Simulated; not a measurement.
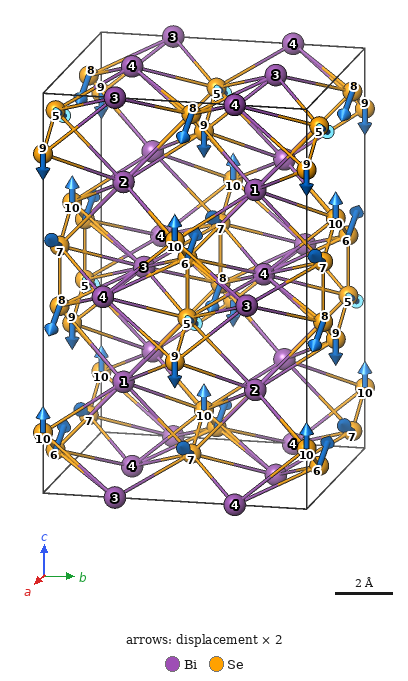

A relaxation of solid Bi2Se3 (built on the K2P3-69 type type). The starting structure is drawn; blue arrows show the displacements (the part carried along by the change of the cell is left out), 2 times their true length.

The picture is a ball-and-stick view of the conventional cell (4 times the calculation's cell), seen slightly off an axis. Lengths and directions refer to the drawn axes.

Theory: DFT, PBEsol, plane waves, PAW. Settings: plane-wave cutoff 420 eV; k-point mesh 4 × 4 × 4; occupations fermi dirac; smearing width 0.03 eV; no spin polarisation; cell and atoms relaxed; force threshold 0.01 eV/Å; at most 120 steps.

Which element moves most?

Selenium: up to 0.89 Å, against 0.12 Å for bismuth.

Describe the change and its energy.

The largest moves relative to the cell, 0.89 Å, are those of Se5, Se6, Se7 and Se8. Se8 goes roughly along [3 0 −1]. Largest moves by element: Se 0.89 Å, Bi 0.12 Å. The volume changes by −15.8 %, with a 8.764 → 9.226 Å (+5.3 %), b 9.533 → 6.914 Å (−27.5 %), c 14.533 → 16.036 Å (+10.3 %). Near-neighbour distances that change, for instance: Bi3–Bi4 4.331 → 3.389 Å, Se5–Se9 2.194 → 3.131 Å, Se5–Se6 2.192 → 3.107 Å, Bi3–Se5 3.476 → 2.917 Å. Near contacts open, among them: Se5–Se6 (2.19 → 3.11 Å), Se5–Se9 (2.19 → 3.13 Å), Se6–Se10 (2.19 → 3.13 Å), Se7–Se10 (2.19 → 3.13 Å). The space group stays Fmmm (No. 69). Over 13 accepted moves (15 points after the start) the energy falls by 10.540 eV per cell of the calculation. The largest force component goes from 4.2 to 0.00083 eV/Å. The pressure goes from 5.81 to 0.00 GPa. The SCF was repeated twice at an unchanged geometry on a basis and grid sized afresh for the cell, which shifted the energy by 0.1 meV per cell of the calculation at most. Cost: 2.4 min on 4 threads of Arm Neoverse V1 (shared host), peak memory 1.2 GiB.
